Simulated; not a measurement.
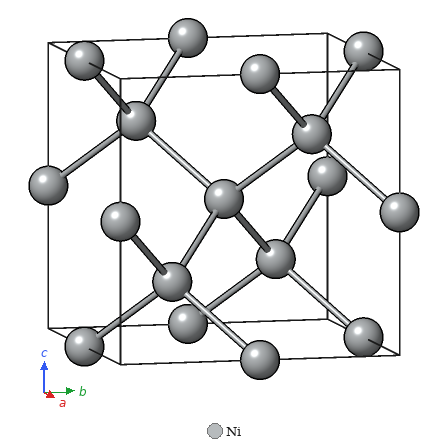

System: Ni, space group Fd-3m (No. 227). The picture shows the conventional cell.

The given structure:
```yaml
crystal:
  lattice:
    - [0.00000, 2.57290, 2.57290]
    - [2.57290, 0.00000, 2.57290]
    - [2.57290, 2.57290, 0.00000]
  atoms:
    - { symbol: Ni, position: [0.12500, 0.12500, 0.12500] }
    - { symbol: Ni, position: [0.87500, 0.87500, 0.87500] }
```

One of the inputs:
```
crystal:
  lattice:
    - [0.0, 2.5381304598, 2.5381304598]
    - [2.5381304598, 0.0, 2.5381304598]
    - [2.5381304598, 2.5381304598, 0.0]
  atoms:
    - { symbol: Ni, position: [0.125, 0.125, 0.125], spin: -0.849 }
    - { symbol: Ni, position: [0.875, 0.875, 0.875], spin: -0.849 }
hamiltonian:
  xc: revpbe
  pseudopotentials:
    kind: paw
    paw:
      Ni: "pseudopotentials/Ni.paw"
basis:
  ecutwfc: 420
  fft_grid_basis: typed
kpoints:
  mp_grid: { grid: [12, 12, 12], shift: [0, 0, 0] }
magnetization:
  spin_polarized: true
scf:
  occupations: { method: fermi_dirac, width: 0.05 }
  lower_state_search: "off"
output:
  stress: true
  write_density: true
  write_potential: true
  elf: true
  volumetric_format: npy
```

Method: plane-wave DFT, scalar-relativistic PAW made under PBE with cores redone for the functional, no dispersion; the given relaxed cell is scaled uniformly, energy at zero smearing counts from the unscaled cell, pressure at the given Fermi-Dirac smearing is positive in compression. Level: revPBE, spin-polarised. The state reached is ferromagnetic.

- wave cutoff: 420 eV
- smearing width: 0.05 eV
- k mesh: 12×12×12

V(given) is 17.03 Å³/atom.

Describe the result: the energy change per atom, pressure and largest site moment against V/V(given). The V/V(given) takes the values 0.88, 0.92, 0.96, 1.00, 1.04, 1.08, 1.12.

A third-order Birch–Murnaghan fit gives V0 = 17.02 Å³/atom, B0 = 83 GPa and B′ = 4.9. The energy change per atom is 80.33 meV at V/V(given) 0.88 and 51.63 meV at 1.12; the lowest computed point is at V/V(given) 1.00 (0.00 meV), in a single well. The pressure falls from 14.46 GPa at V/V(given) 0.88 to −7.05 GPa at 1.12, and changes sign near 1.00. The largest site moment rises from 0.83 μB at V/V(given) 0.88 to 0.87 μB at 1.12.

```csv
V/V(given),energy change per atom (meV),pressure (GPa),largest site moment (μB)
0.88,80.33,14.46,0.83
0.92,32.48,8.48,0.83
0.96,7.28,3.76,0.84
1.00,0.00,0.02,0.85
1.04,6.86,-2.92,0.85
1.08,24.88,-5.24,0.86
1.12,51.63,-7.05,0.87
```

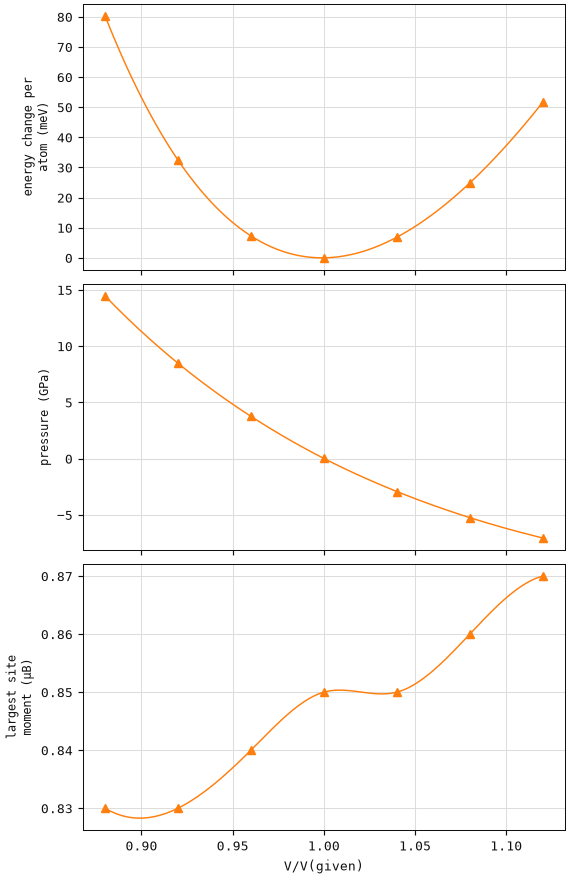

Keep in mind: search for a lower magnetic state is off.

Cost: 7 timed runs behind this (revPBE equation of state; inputs of 2 atoms) took 4.6 to 7.7 s of wall time each (median 5.7 s), on 2 threads of Intel Xeon Platinum 8259CL (Skylake/Cascade Lake). The hosts were shared with other jobs. The program was a development build.
